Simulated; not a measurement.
**CdTe: geometry relaxation (part 2 of 2)**

Continued. System: CdTe (F-43m, 2 atoms in the cell). Method: DFT, PBE, PAW with the program's default frozen-core files, scalar-relativistic, no spin polarisation; cutoff 420 eV, 9×9×9 k-mesh, Fermi–Dirac smearing of 0.02 eV. The structure was built on a prototype by a generator; it need not be a known phase. It belongs to a series of runs on one base structure; here: bulk cell relaxed.

Geometry of the input (Å; fractional positions):
```
0.0000  3.1072  3.1072
3.1072  0.0000  3.1072
3.1072  3.1072  0.0000
Cd 0.0000  0.0000  0.0000
Te 0.2500  0.2500  0.2500
```

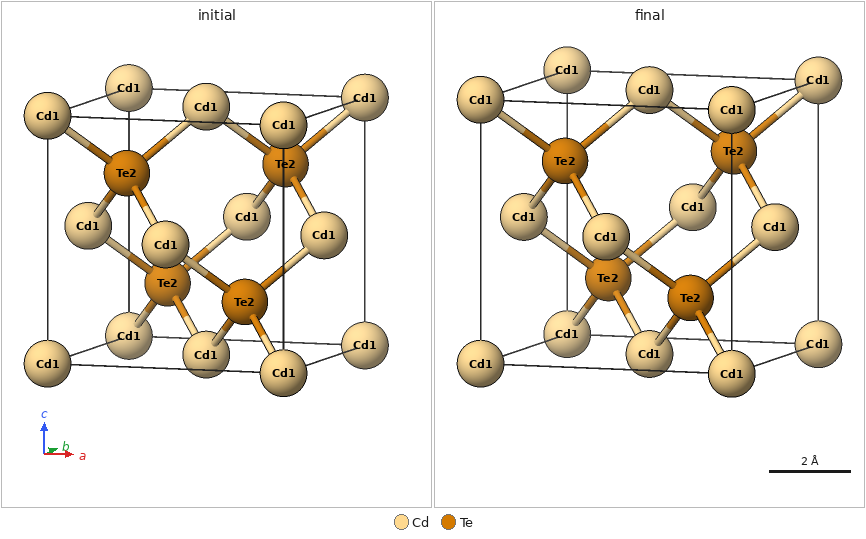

Before (left) and after (right) the relaxation, at one scale (ball-and-stick view of the cell 4 times as large as that of the calculation, set on its symmetry axes, seen slightly off an axis). Over 3 geometry steps the energy falls by 168 meV per atom. All forces vanish by symmetry, so only the cell relaxes. The pressure goes from 10.41 to 0.04 GPa. No atom moves by more than 0.005 Å relative to the cell. The volume changes by +20.7 %, with a = b = c 6.214 → 6.616 Å (+6.5 %). Distances before and after: Cd1–Te2 2.691 → 2.865 Å. The space group stays F-43m (No. 216). A last SCF at the same geometry on a re-selected plane-wave basis shifts the energy by −1.1 meV per atom. (Atoms are counted from 1 in the order of the input.)

```
basis re-selected at this cell: Δ(F+E_penalty+E_count) = -2.235e-3 eV, ΔP = +0.006 GPa vs the last step (what re-selecting the basis moved, of the pressure what is left beyond the Pulay correction that the steps carried, after the strain that the cell walked since its last selection, with what the two solves' SCF thresholds leave and, on support functions, any second-order correction that the steps lacked; it is no measure of the basis error at this ecutwfc). The dense FFT grid was sized anew with the basis: this SCF ran on 32×32×32 points, the steps before it on 30×30×30, so part of this shift can come from that change (see relax.cell in the input reference). This SCF's stress stands 4.01e-2 GPa from its target on what of the cell is left free (relax.cell.stress_tol is 5.00e-2 GPa) and its largest allowed force component is 5.03e-17 eV/Å (relax.f_tol is 5.00e-3 eV/Å): within both
SCF converged after 7 iterations
Free energy (F): -15235.339210 eV
Harris-Foulkes:  -15235.339210 eV  (|F-HF|=3.09e-11)
Internal energy: -15235.339210 eV  (E = F + TS)
E sigma→0 (E₀):  -15235.339210 eV
Fermi energy:    6.922095 eV
--- Per-component energies (eV) ---
  E_band       = -814.706207
  E_kinetic    = 684.572045
  E_local      = -5553.185295  (includes V_loc(G=0)·N_el)
  E_nonlocal   = -276.748226
  E_hartree    = 2788.272163
  E_xc         = -300.472935
  E_vxc        = -325.005298  (∫ρ·V_xc dr)
  E_paw        = -8746.033404  (= ΣΔE_a)
  E_vpaw       = -920.883583  (= ΣTr[D̂ρ^β])
  E_aug_tail   = -0.000156  (compensation charges beyond the density's cutoff)
  E_ewald      = -3831.743402
  E_smearing   = -0.000000  (= −TS)
  E_closure    = 0.000000  (closes the sum)
  Σ components = -15235.339210   (vs F -15235.339210, Δ=0.00e0)
--- Forces (eV/Å), atoms counted from 1 ---
  atom   1  Cd     0.00000000    -0.00000000    -0.00000000
  atom   2  Te     0.00000000     0.00000000     0.00000000
  max |Σ_I F_I| component: 6.13e-17 eV/Å
--- Stress (GPa, compression-positive) ---
        0.040112      -0.000000      -0.000000
        0.000000       0.040112       0.000000
       -0.000000       0.000000       0.040112
  P = ⅓ Tr σ = 0.0401 GPa (0.401 kbar)
--- Band table (eV; the first three rows and the last of 35) ---
  k-point 0: bands = ["-95.3632", "-56.4253", "-56.4253", "-56.4253", "-29.2767", "-29.2767", "-29.2767", "-29.2707", "-29.2707", "-4.2233", "-1.4680", "-1.4680", "-1.4680", "-1.2500", "-1.2500", "6.6162", "6.6162", "6.6162", "7.2050", "11.2696", "11.2696", "11.2696"]
  k-point 1: bands = ["-95.3632", "-56.4253", "-56.4253", "-56.4253", "-29.2767", "-29.2767", "-29.2767", "-29.2707", "-29.2707", "-4.1831", "-1.4606", "-1.4606", "-1.4346", "-1.2506", "-1.2506", "5.5946", "6.5196", "6.5196", "8.0062", "11.2072", "11.4268", "11.4268"]
  k-point 2: bands = ["-95.3632", "-56.4253", "-56.4253", "-56.4253", "-29.2767", "-29.2766", "-29.2766", "-29.2707", "-29.2707", "-4.0810", "-1.4430", "-1.4430", "-1.3272", "-1.2506", "-1.2506", "4.3453", "6.2987", "6.2987", "8.4760", "11.6376", "11.7264", "11.7264"]
  k-point 34: bands = ["-95.3631", "-56.4253", "-56.4253", "-56.4253", "-29.2767", "-29.2766", "-29.2763", "-29.2707", "-29.2705", "-3.7861", "-1.3692", "-1.3609", "-1.2755", "-1.2463", "-0.7834", "2.7424", "4.4685", "4.8618", "10.5159", "11.1832", "12.0887", "13.4087"]
--- Relaxed structure (4 steps of the walk, 4 accepted, 1 SCFs on fresh bases) ---
  F+E_penalty+E_count = -15235.33920982 eV   max|allowed force component| = 5.031e-17 eV/Å   (the final SCF, on the basis selected at the relaxed cell)
  cell:  # Å, volume = 72.3903 Å³
    - [1.8661800070480096e-33, 3.307882955455358, 3.307882955455358]
    - [3.307882955455358, 3.146392230313027e-33, 3.307882955455358]
    - [3.307882955455358, 3.307882955455358, 3.203715165683102e-33]
  atoms:
    - { symbol: Cd, position: [-3.3795613450452764e-34, 5.0065931472211045e-34, 7.389839631261391e-34] }
    - { symbol: Te, position: [0.24999999999999997, 0.24999999999999997, 0.24999999999999997] }
```

**File rho_z.tsv**
```
# z_ang	rho[e/angstrom^3]
# format = dft-planar-average/11
# lattice	0.000000000	3.307882955	3.307882955
# lattice	3.307882955	0.000000000	3.307882955
# lattice	3.307882955	3.307882955	0.000000000
# sites	2
# site	48	0.000000000	0.000000000	0.000000000
# site	52	1.653941478	1.653941478	1.653941478
0.000000	1.196370e0
0.146189	1.165131e0
0.292378	1.046778e0
0.438567	9.080550e-1
0.584757	8.136810e-1
0.730946	7.914055e-1
0.877135	8.240972e-1
1.023324	8.654712e-1
1.169513	8.674268e-1
1.315702	8.040103e-1
1.461892	6.800309e-1
1.608081	5.238922e-1
1.754270	3.721119e-1
1.900459	2.535252e-1
2.046648	1.781346e-1
2.192837	1.359512e-1
2.339026	1.097447e-1
2.485216	8.983521e-2
2.631405	7.468337e-2
2.777594	6.398191e-2
2.923783	5.722972e-2
3.069972	5.453598e-2
3.216161	5.641210e-2
3.362351	6.453087e-2
3.508540	8.259078e-2
3.654729	1.186050e-1
3.800918	1.871502e-1
3.947107	3.050967e-1
4.093296	4.806706e-1
4.239485	7.014868e-1
4.385675	9.297546e-1
4.531864	1.111353e0
```

**Trajectory as extended XYZ (Å, eV, eV/Å), 5 frames, from step=1 to step=5**
```
2
Lattice="0.0000 3.1072 3.1072 3.1072 0.0000 3.1072 3.1072 3.1072 0.0000" Properties=species:S:1:pos:R:3:forces:R:3 step=1 energy=-15235.00108 pressure_GPa=10.41
Cd    0.0000    0.0000    0.0000    0.0000   0.0000   0.0000
Te    1.5536    1.5536    1.5536    0.0000   0.0000   0.0000
2
Lattice="0.0000 3.2587 3.2587 3.2587 0.0000 3.2587 3.2587 3.2587 0.0000" Properties=species:S:1:pos:R:3:forces:R:3 step=2 energy=-15235.31991 pressure_GPa=1.82
Cd    0.0000    0.0000    0.0000    0.0000   0.0000   0.0000
Te    1.6294    1.6294    1.6294    0.0000   0.0000   0.0000
2
Lattice="0.0000 3.2948 3.2948 3.2948 0.0000 3.2948 3.2948 3.2948 0.0000" Properties=species:S:1:pos:R:3:forces:R:3 step=3 energy=-15235.33580 pressure_GPa=0.47
Cd    0.0000    0.0000    0.0000    0.0000   0.0000   0.0000
Te    1.6474    1.6474    1.6474    0.0000   0.0000   0.0000
2
Lattice="0.0000 3.3079 3.3079 3.3079 0.0000 3.3079 3.3079 3.3079 0.0000" Properties=species:S:1:pos:R:3:forces:R:3 step=4 energy=-15235.33698 pressure_GPa=0.03
Cd    0.0000    0.0000    0.0000    0.0000   0.0000   0.0000
Te    1.6539    1.6539    1.6539    0.0000   0.0000   0.0000
2
Lattice="0.0000 3.3079 3.3079 3.3079 0.0000 3.3079 3.3079 3.3079 0.0000" Properties=species:S:1:pos:R:3:forces:R:3 step=5 energy=-15235.33921 pressure_GPa=0.04
Cd    0.0000    0.0000    0.0000    0.0000   0.0000   0.0000
Te    1.6539    1.6539    1.6539    0.0000   0.0000   0.0000
```

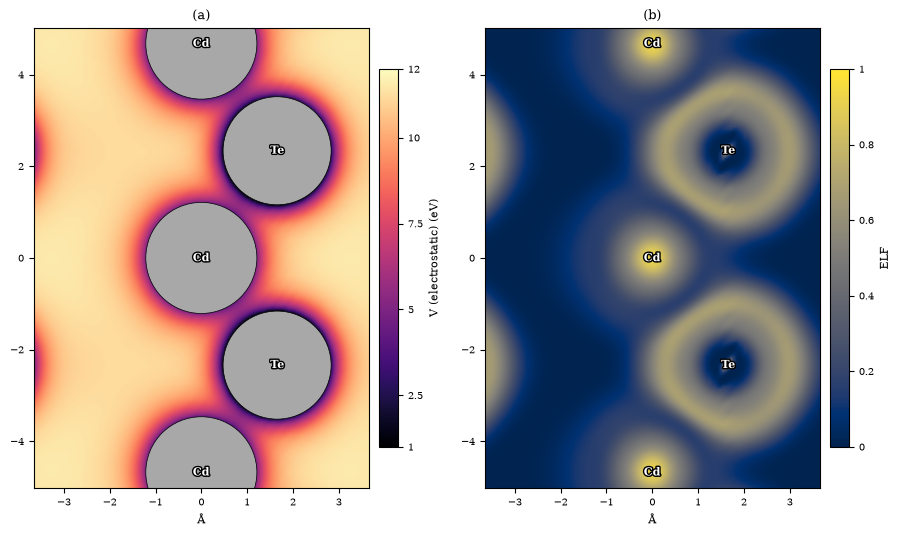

(a) electrostatic potential (local pseudopotential plus Hartree) felt by an electron; (b) ELF on the (110) plane of the conventional cell. Grey discs, where drawn, cover atomic cores. The section cuts through Cd and Te sites. Cd–Te (2.86 Å): the ELF peaks at about 0.70 in the valence shell of Te, 1.2 Å from its nucleus, and drops to about 0.15 between the two atoms. The strong features right at Cd lie inside the PAW spheres (semicore, d or f shells) and say nothing about bonding. Outside the cores the potential energy rises away from the atoms and is highest about 2.9 Å from the nearest atoms; outside the discs it spans about 10 eV, and its zero is arbitrary. The plotted fields are those of the smooth pseudo-waves, so they aren't physical inside the PAW spheres.

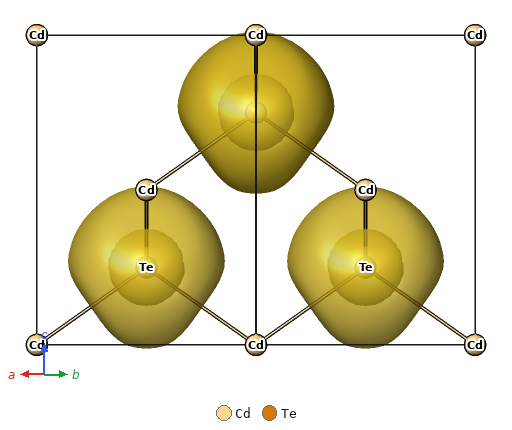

Isosurface of the ELF at 0.45 (yellow), seen along [110]. Only the valence region is drawn (cores and ρ < 0.01 e/Å³ removed). Sticks mark near contacts. The outline is the cell set on symmetry axes. Profiles from the grid: Cd–Te (2.86 Å): the ELF peaks at about 0.70 in the valence shell of Te, 1.2 Å from its nucleus, and drops to about 0.15 between the two atoms.

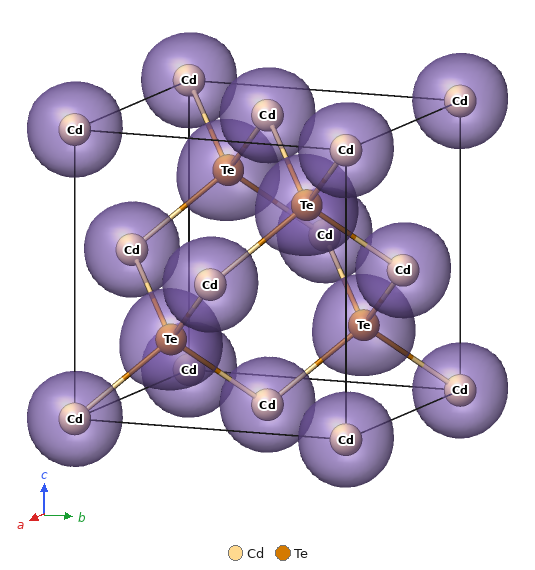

Isosurface of the valence electron density at 0.4 e/Å³ (purple), seen slightly off an axis. Sticks mark near contacts. The outline is the cell set on symmetry axes. At this value the density breaks into separate islands; it holds about 85 % of the electrons treated as valence (semicore included). It is pinched off along the Cd–Te (2.86 Å) contacts. On the grid the lowest density along these lines, outside the cores, is 0.31 e/Å³ (Cd–Te, 2.86 Å).

Cost: the run behind this (2 atoms in its input) took 13 s of wall time on 2 threads of Arm Neoverse V1, with a peak memory of 0.37 GiB. The command was `dft run input.yaml --threads 2 --pin off --max-ram 4096MiB --backend cpu --events-out ev --progress --plain --runs-dir out`. The host was shared, so the time is rough. The program was a development build.
